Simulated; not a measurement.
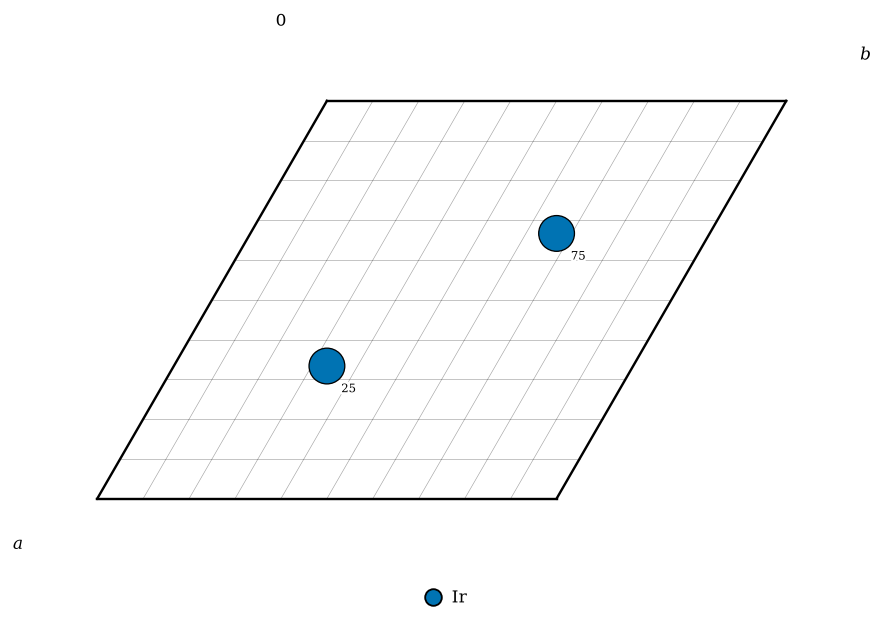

Plan of a unit cell projected along c (a down the page, b across); the numbers are heights in hundredths of c, and atoms on the cell's edges are repeated. The grid marks tenths of a and b. Source: the geometry relaxed at fixed volume with the program, DFT PBE, spin-orbit coupling, plane waves, PAW; the starting structure was generated, so it need not be a known form of this composition. Geometry calculated from the standardised cell; symmetry tolerance 0.002 Å.

a = 2.752 Å, b = 2.752 Å, c = 4.465 Å, α = 90.00°, β = 90.00°, γ = 120.00°.

Q: What does the cell contain?

A: 2 Ir: Ir, Z = 2.

Q: Which space group?

A: No. 194, P6_3/mmc, primitive hexagonal.

Q: Give the independent sites, coordinates to two places.

A:
```csv
atom,site,symmetry,x,y,z
Ir,2d,-6m2,0.33,0.67,0.75
```

Run time: the PBE fixed-volume relaxation with spin-orbit coupling behind this (2 atoms in its input) took 35 s of wall time on 4 threads (processor not recorded). The program was a development build.
